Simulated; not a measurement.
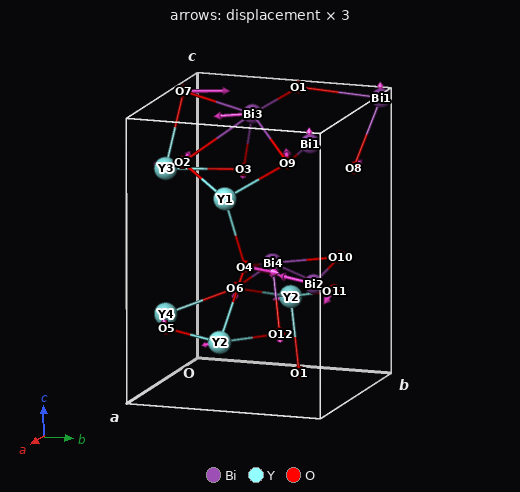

For YBiO3, the end point of a relaxation with the program, DFT, PBEsol, plane waves, PAW; the starting structure was generated, so it need not be a known form of this composition: the structure has space group No. 1, P1, but lies close to a more symmetric one; the arrows, set on the atoms' surfaces, show each atom's displacement from its place in that idealised structure, magnified. Geometry calculated from the standardised cell; symmetry tolerance 0.002 Å.

```cif
data_structure
_symmetry_space_group_name_H-M 'P 1'
_symmetry_Int_Tables_number 1
_cell_length_a 5.8740
_cell_length_b 6.0650
_cell_length_c 8.5910
_cell_angle_alpha 89.124
_cell_angle_beta 89.860
_cell_angle_gamma 89.509
_cell_volume 306.02
loop_
_atom_site_label
_atom_site_type_symbol
_atom_site_fract_x
_atom_site_fract_y
_atom_site_fract_z
_atom_site_occupancy
Bi1 Bi 0.99862 0.94755 0.96110 1
Y1 Y 0.99063 0.50513 0.74311 1
O1 O 0.11479 0.56607 0.99720 1
O2 O 0.79346 0.21456 0.82398 1
O3 O 0.34002 0.36357 0.73460 1
Bi2 Bi 0.96985 0.95533 0.46591 1
Y2 Y 0.00091 0.48062 0.24061 1
O4 O 0.90842 0.57845 0.49634 1
O5 O 0.84492 0.14967 0.24662 1
O6 O 0.31645 0.31066 0.31091 1
Bi3 Bi 0.48200 0.46124 0.95746 1
Y3 Y 0.48843 0.01452 0.74308 1
O7 O 0.35771 0.06061 0.99507 1
O8 O 0.14217 0.85819 0.73401 1
O9 O 0.68702 0.71843 0.83115 1
Bi4 Bi 0.49623 0.56896 0.44249 1
Y4 Y 0.49631 0.01712 0.23425 1
O10 O 0.58633 0.94901 0.49765 1
O11 O 0.21556 0.78398 0.31233 1
O12 O 0.66318 0.66782 0.22583 1
```

Question: Which is the most symmetric group that a search with looser tolerances finds (in steps up to 1 Å, at an angle tolerance of 8°, moving no atom by more than 0.6 Å)?

Answer: Pc (No. 7), monoclinic, found at a tolerance of 0.85 Å. The actual group is a subgroup of index 2: the point group loses a factor 2 (m to 1), and all translations are kept.

Question: How large is the distortion?

Answer: Largest displacements (atoms of each element counted in list order): O4 0.40 Å, O7 0.40 Å, Bi3 0.31 Å, Bi2 0.31 Å; root mean square 0.18 Å; the largest principal strain of the cell against the idealised metric is 0.9 %.

Timing: the PBEsol relaxation behind this (20 atoms in its input) needed 3.8 min of wall time on one NVIDIA H100 GPU, with 2 threads of AMD EPYC 7R13 (Zen 3). The host was shared, so the time is rough. The program was a development build.
